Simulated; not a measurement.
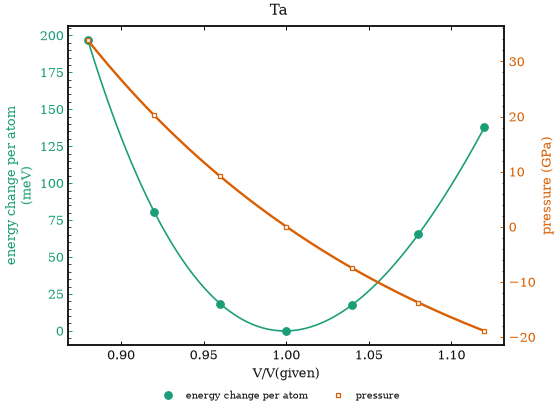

Figure. Energy change per atom and pressure against V/V(given) for Ta, space group P6/mmm (No. 191).

V(given) is 17.53 Å³/atom.

A third-order Birch–Murnaghan fit gives V0 = 17.52 Å³/atom, B0 = 207 GPa and B′ = 3.8. The energy change per atom is 197 meV at V/V(given) 0.88 and 138 meV at 1.12; the lowest computed point is at V/V(given) 1.00 (0 meV), in a single well. The pressure falls from 33.83 GPa at V/V(given) 0.88 to −18.89 GPa at 1.12, and changes sign near 1.00.

How it was computed, with an electronic-structure code: plane-wave DFT, scalar-relativistic PAW made under PBE with cores redone for the functional, no dispersion; the given relaxed cell is scaled uniformly, energy at zero smearing counts from the unscaled cell, pressure at the given Fermi-Dirac smearing is positive in compression. Level: LDA, no spin polarisation.

- wave cutoff: 420 eV
- smearing width: 0.1 eV
- k mesh: 9×9×13

Starting cell:
```
Ta
1.0
     4.76600    0.00000    0.00000
    -2.38300    4.12747    0.00000
     0.00000    0.00000    2.67386
Ta
3
Direct
  0.00000 0.00000 0.00000
  0.33333 0.66667 0.50000
  0.66667 0.33333 0.50000
```

Input of one of the runs behind the figure:
```
crystal:
  lattice:
    - [4.7015833873, 0.0, 0.0]
    - [-2.3507916936, 4.0716906514, 0.0]
    - [0.0, 0.0, 2.637722547]
  atoms:
    - { symbol: Ta, position: [1.0, 1.0, 0.0] }
    - { symbol: Ta, position: [0.3333333333, 0.6666666667, 0.5] }
    - { symbol: Ta, position: [0.6666666667, 0.3333333333, 0.5] }
hamiltonian:
  xc: lda
  pseudopotentials:
    kind: paw
    paw:
      Ta: "pseudopotentials/Ta.paw"
basis:
  ecutwfc: 420
  fft_grid_basis: typed
kpoints:
  mp_grid: { grid: [9, 9, 13], shift: [0, 0, 0] }
magnetization:
  spin_polarized: false
scf:
  occupations: { method: fermi_dirac, width: 0.1 }
  lower_state_search: "off"
output:
  stress: true
  write_density: true
  write_potential: true
  elf: true
  volumetric_format: npy
```

Cost: 7 timed runs behind this (inputs of 3 atoms) needed 2.3 to 3.8 s of wall time each (median 2.5 s), on 2 threads of Arm Neoverse V1. The hosts were shared, so the times are rough. The program was a development build.
